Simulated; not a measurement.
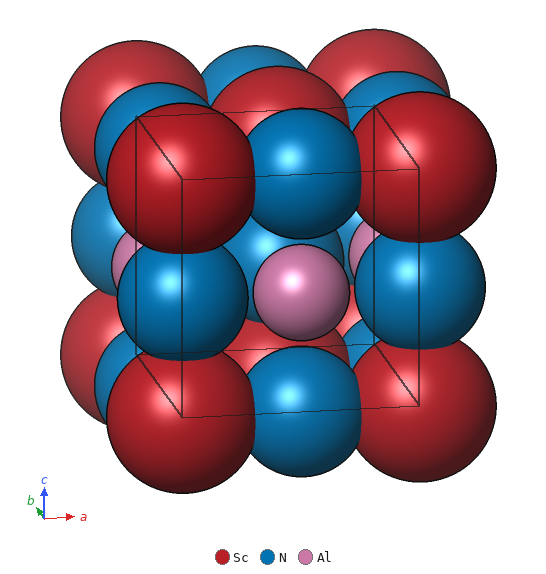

Space-filling model, viewed slightly off an axis. The conventional unit cell is drawn as a box.

ScAlN$_{2}$, space group Cmmm (No. 65), a = 4.239 Å, b = 4.372 Å, c = 4.319 Å, α = 90.00°, β = 90.00°, γ = 90.00°. Provenance: a structure type filled with these elements by a generator (whether the compound takes this form wasn't checked). The cell was then strained or its atoms displaced on purpose. It was run through an electronic-structure code as a DFT input.

This one geometry was computed with an electronic-structure code (DFT, plane waves, PAW) at three levels of theory: PBE, r2SCAN and HSE06. It was relaxed with r2SCAN and then strained.

Which level gives the highest pressure at this volume, and what does that say about its equilibrium volume?

Highest: PBE (3.9 GPa), which points to the largest equilibrium volume. Lowest, with the smallest volume: HSE06 (-1.2 GPa). Levels within 0.5 GPa of each other can't be told apart.

How does the band gap change with the level of theory?

PBE: a gap of 0.66 eV, direct; r2SCAN: a gap of 1.08 eV, direct; HSE06: a gap of 1.81 eV, direct.

Collect the results in a table.

| level | cutoff (eV) | k-mesh of the run's cell | gap (eV) | pressure (GPa) |
| --- | --- | --- | --- | --- |
| PBE | 420 | 8×8×6 | 0.66 | 3.9 |
| r2SCAN | 500 | 8×8×6 | 1.08 | 0.4 |
| HSE06 | 420 | 6×6×4 | 1.81 | -1.2 |

Gaps are taken on the k-mesh or band path of each run.

Wall-clock times with 4 atoms in the input: PBE single point, 1.4 s; r2SCAN single point, 3 s; HSE06 single point, 32 s. They ran on 4 threads of Arm Neoverse V1. Launch command: `dft run input.yaml --threads 4 --pin off --max-ram 3686MiB --backend cpu --events-out ev --progress --plain --runs-dir out`. The times give a sense of scale, and aren't a controlled comparison. The hosts were shared with other jobs. The program was a development build.
